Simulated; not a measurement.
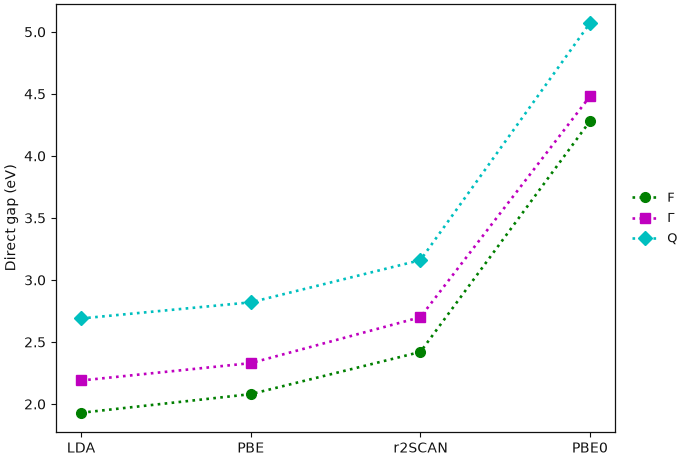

Direct gap at each named k point, by several methods on one cell of TaAgO₃, space group R3c (No. 161), 10 atoms in the primitive cell, relaxed with r2SCAN; a = 5.522 Å, c = 13.764 Å (hexagonal axes). All runs are without spin-orbit coupling and carry no moments. In reduced coordinates of the cell that was run, F is (0.5, 0.5, 0) and Q is (0.626, 0.374, 0). The cell is at 6 GPa in PBE. The smallest gap is indirect or lies off these points.

```csv
method,program,F (eV),Γ (eV),Q (eV)
LDA,unnamed code,1.93,2.19,2.69
PBE,unnamed code,2.08,2.33,2.82
r2SCAN,unnamed code,2.42,2.70,3.16
PBE0,unnamed code,4.28,4.48,5.07
```

> One method is left out: HSE06. Predict its row. It was run as: HSE06, built-in PAW set, 4×4×4 k mesh, 420 eV cutoff, fixed occupations.

HSE06 screens off the long-range part of PBE0's exact exchange, so it lies between PBE and PBE0, here 0.74 eV under PBE0 at F. HSE06 gives 3.54 eV at F, 3.73 eV at Γ and 4.31 eV at Q, which is +1.46 eV from PBE at F.

> Does HSE06 open these direct gaps by one amount over PBE?

The shifts are +1.46 eV at F, +1.40 eV at Γ and +1.49 eV at Q, and at points that aren't plotted +1.64 eV (L), +1.65 eV (Z) and +1.53 eV (B): over the named points that both runs hold, a spread of 0.25 eV on a mean of 1.53 eV, so one shift describes them only roughly.

> How do the methods rank at F?

From low to high: LDA 1.93, PBE 2.08, r2SCAN 2.42, HSE06 3.54, PBE0 4.28 eV.

Settings. LDA: built-in PAW set, 6×6×6 k mesh, 420 eV cutoff, fixed occupations. PBE: built-in PAW set, 6×6×6 k mesh, 420 eV cutoff, Fermi-Dirac smearing of 0.02 eV. r2SCAN: built-in PAW set, 6×6×6 k mesh, 500 eV cutoff, fixed occupations. PBE0: built-in PAW set, 4×4×4 k mesh, 420 eV cutoff, fixed occupations.

These are five of the 6 methods that were run on this cell. Spin-orbit coupling is left out, which matters for Ta. The cell was built by a generator and needn't be a form met in nature. LDA, r2SCAN, HSE06 and PBE0: the PAW data sets were made with another functional. LDA, GGA and most meta-GGA functionals understate gaps. Over all k points computed the smallest gap is 1.84 eV in LDA, 1.99 eV in PBE, 2.33 eV in r2SCAN, 3.43 eV in HSE06 and 4.18 eV in PBE0, from the valence top at a point off the named ones to the conduction bottom at F. In reduced coordinates of the cell that was run, L is (0.5, 0, 0), Z is (0.5, 0.5, 0.5) and B is (0.753, 0.5, 0.247).

Wall time of the runs with 10 atoms in the input: LDA single point, 8.4 s; PBE band structure, 12 s; r2SCAN single point, 16 s; PBE0 single point, 3.7 min; HSE06 single point, 4.1 min. They ran on 4 threads of Intel Xeon Platinum 8259CL (Skylake/Cascade Lake). Launch command: `dft run input.yaml --threads 4 --pin off --max-ram 7372MiB --backend cpu --events-out ev --progress --plain --runs-dir out`. The times give a sense of scale, and aren't a controlled comparison. The hosts were shared with other jobs. The program was a development build.
